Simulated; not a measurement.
A periodic structure is given below.

```yaml
crystal:
  lattice:
    - [3.12247, 0.00000, 0.00000]
    - [-1.56123, 2.70414, 0.00000]
    - [0.00000, 0.00000, 5.12455]
  atoms:
    - { symbol: Si, position: [0.66667, 0.33333, 0.50458] }
    - { symbol: Si, position: [0.33333, 0.66667, 0.00458] }
    - { symbol: C, position: [0.66667, 0.33333, 0.88042] }
    - { symbol: C, position: [0.33333, 0.66667, 0.38042] }
```

**Describe what this structure looks like.**

The solid is SiC. The symmetry is that of P6_3mc (No. 186), on a primitive hexagonal lattice. Its structure type: wurtzite. Content of the cell: 2 Si, 2 C (Z = 2). Si bonds to four C in a tetrahedral arrangement at 1.91 to 1.93 Å. Around each C lie four Si in a tetrahedral arrangement at 1.91 to 1.93 Å. The bonds build a three-dimensional framework.

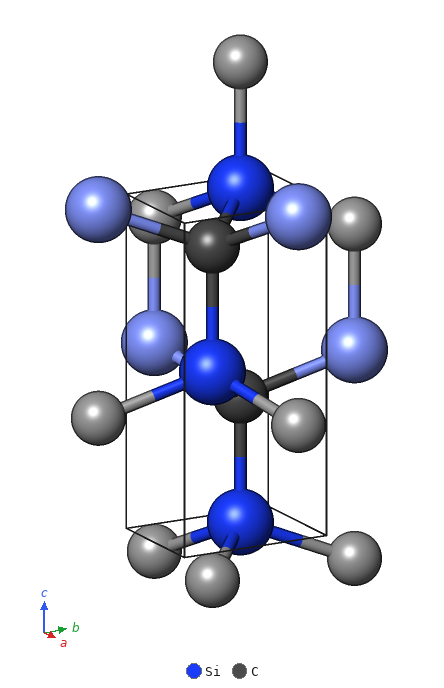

An orthographic ball-and-stick view of the structure, slightly off an axis. Thin lines show the conventional unit cell, with boundary atoms drawn in all their periodic places. Bonded neighbours in the next cells are drawn too, in fainter colours.

The structure comes from a structure based on an entry of the Crystallography Open Database. The cell was then strained or its atoms displaced on purpose. It was relaxed at fixed volume with DFT PBE, scalar-relativistic, plane waves, PAW.

At this level of theory the cell isn't at rest (stretched, at -6 GPa), so its distances can differ from those at equilibrium, the more so the softer the solid.

Cost: the PBE fixed-volume relaxation behind this (4 atoms in its input) took 10 s on one thread of AMD EPYC 7R43 (Zen 3), with a peak memory of 0.41 GiB. Launch command: `dft run input.yaml --threads 1 --pin off --max-ram 2560MiB --backend cpu --events-out ev --progress --plain --runs-dir out`. The host was shared with other jobs. The program was a development build.
